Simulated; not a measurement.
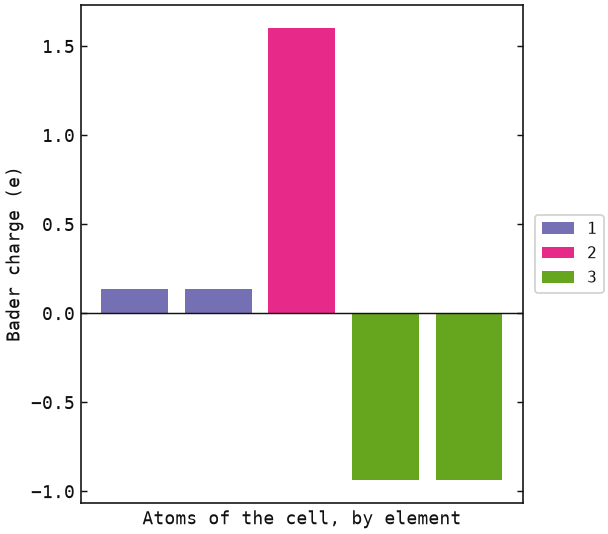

Bader charges of the atoms (positive: electrons lost).

Calculation on LuSi2Ru2, space group I4/mmm (No. 139), 5 atoms in the cell, a structure borrowed from another compound.

Computed with an electronic-structure code: DFT with LDA, PAW plane waves, no spin polarisation, 9×9×9 k mesh, 420 eV cutoff.

Which number is which element?

1 is Si; 2 is Lu; 3 is Ru. The Bader charges are Lu +1.60 e, Si +0.14 e and Ru −0.94 e.

The structure was built from a prototype or by substitution, so it need not be a known phase. The atoms aren't at rest in this cell (largest force 1.1 eV/Å), so the relaxed material can differ. The cell is at −13 GPa in this functional. Spin-orbit coupling is left out, which matters for Lu.

Run time: the run behind this (5 atoms in its input) took 68 s of wall time on one thread (processor not recorded). The program was a development build.
